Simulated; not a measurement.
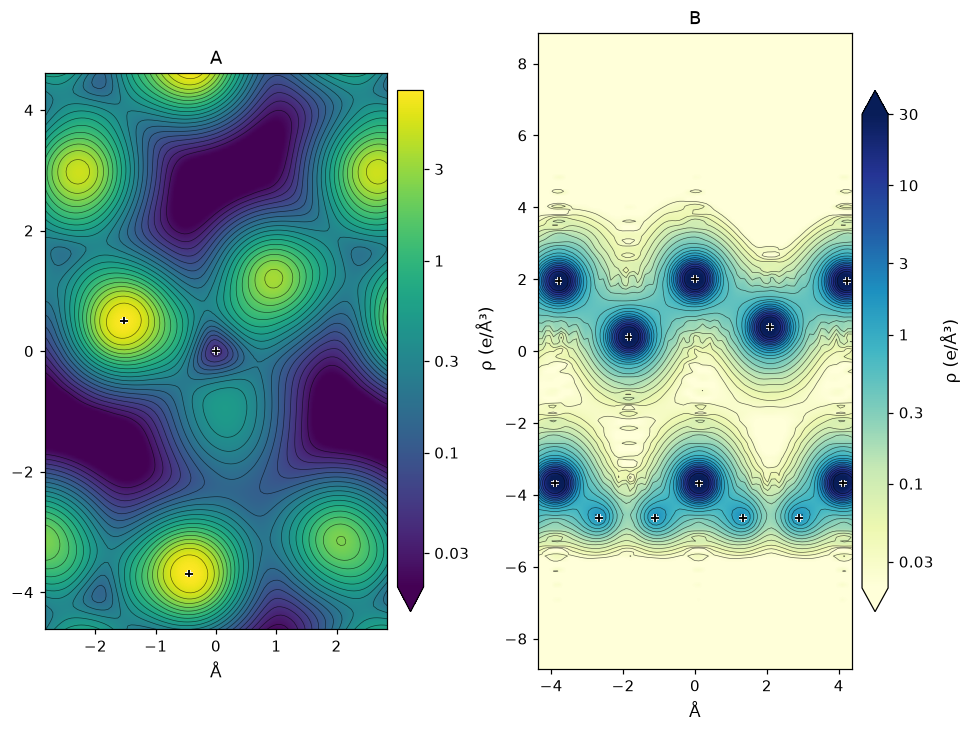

The valence electron density of 2 systems, each on a plane through atoms (crosses mark nuclei in the plane).

All numbers below come from an electronic-structure code, DFT r2SCAN, scalar-relativistic, plane waves, PAW.

System 1: SiO2, the (101̄) plane of the conventional cell. Space group P4₁2₁2; a generated structure, not necessarily the stable one.

```yaml
crystal:
  lattice:
    - [4.98249, 0.00000, 0.00000]
    - [0.00000, 4.98249, 0.00000]
    - [0.00000, 0.00000, 6.92146]
  atoms:
    - { symbol: Si, position: [0.30208, 0.30208, 0.00000] }
    - { symbol: Si, position: [0.19792, 0.80208, 0.25000] }
    - { symbol: Si, position: [0.69792, 0.69792, 0.50000] }
    - { symbol: Si, position: [0.80208, 0.19792, 0.75000] }
    - { symbol: O, position: [0.23832, 0.10851, 0.18107] }
    - { symbol: O, position: [0.39149, 0.73832, 0.43107] }
    - { symbol: O, position: [0.76168, 0.89149, 0.68107] }
    - { symbol: O, position: [0.60851, 0.26168, 0.93107] }
    - { symbol: O, position: [0.73832, 0.39149, 0.56893] }
    - { symbol: O, position: [0.89149, 0.76168, 0.31893] }
    - { symbol: O, position: [0.26168, 0.60851, 0.06893] }
    - { symbol: O, position: [0.10851, 0.23832, 0.81893] }
```

System 2: Ge12H5 (slab), the (100) plane of the calculation cell, a cut from vacuum to vacuum. Relaxed with some atoms or directions held in place (force components of up to 0.7 eV/Å remain).

```cif
data_structure
_symmetry_space_group_name_H-M 'P 1'
_symmetry_Int_Tables_number 1
_cell_length_a 8.0234
_cell_length_b 8.0234
_cell_length_c 24.5722
_cell_angle_alpha 90.000
_cell_angle_beta 90.000
_cell_angle_gamma 90.000
_cell_volume 1581.83
loop_
_atom_site_label
_atom_site_type_symbol
_atom_site_fract_x
_atom_site_fract_y
_atom_site_fract_z
_atom_site_occupancy
Ge1 Ge 0.00000 0.10573 0.62468 1
Ge2 Ge 0.00000 0.41685 0.62329 1
Ge3 Ge 0.50000 0.13801 0.60944 1
Ge4 Ge 0.50000 0.43489 0.64075 1
Ge5 Ge 0.24576 0.01314 0.57345 1
Ge6 Ge 0.26085 0.48618 0.57586 1
Ge7 Ge 0.75424 0.01314 0.57345 1
Ge8 Ge 0.73915 0.48618 0.57586 1
Ge9 Ge 0.25117 0.25587 0.51021 1
Ge10 Ge 0.25068 0.74732 0.52111 1
Ge11 Ge 0.74883 0.25587 0.51021 1
Ge12 Ge 0.74932 0.74732 0.52111 1
Ge13 Ge 0.00000 0.24745 0.45466 1
Ge14 Ge 0.00000 0.74864 0.46170 1
Ge15 Ge 0.50000 0.25151 0.45433 1
Ge16 Ge 0.50000 0.75233 0.46142 1
Ge17 Ge 0.00000 0.99430 0.40045 1
Ge18 Ge 0.00000 0.50231 0.40055 1
Ge19 Ge 0.50000 0.99743 0.40032 1
Ge20 Ge 0.50000 0.50541 0.40041 1
Ge21 Ge 0.25000 0.00000 0.34431 1
Ge22 Ge 0.25000 0.50000 0.34431 1
Ge23 Ge 0.75000 0.00000 0.34431 1
Ge24 Ge 0.75000 0.50000 0.34431 1
H1 H 0.25000 0.15321 0.30522 1
H2 H 0.25000 0.84679 0.30522 1
H3 H 0.25000 0.65321 0.30522 1
H4 H 0.25000 0.34679 0.30522 1
H5 H 0.75000 0.15321 0.30522 1
H6 H 0.75000 0.84679 0.30522 1
H7 H 0.75000 0.65321 0.30522 1
H8 H 0.75000 0.34679 0.30522 1
H9 H 0.00000 0.03265 0.68248 1
H10 H 0.00000 0.47442 0.68303 1
```

Q: Match each panel to its system.

A: Panel A is system 1, SiO2: the plane holds Si and O. Si–O (1.61 Å): the density is about 1.3 e/Å³ at the midpoint. Panel B is system 2, Ge12H5: the plane holds Ge and H. Ge–H (1.56 Å): the density is about 1 e/Å³ at the midpoint.

Wall time of the runs: r2SCAN cell relaxation (12 atoms), 22 s on 4 threads of AMD EPYC 9R45 (Zen 5); r2SCAN relaxation (34 atoms), 5.9 min on 6 threads of Intel Xeon 6975P-C (Granite Rapids). Launch command of the longer: `dft run input.yaml --threads 6 --pin off --max-ram 12288MiB --backend cpu --events-out ev --progress --plain --runs-dir out`. Each time covers all that its run computed. The hosts were shared, so the times are rough. The program was a development build.
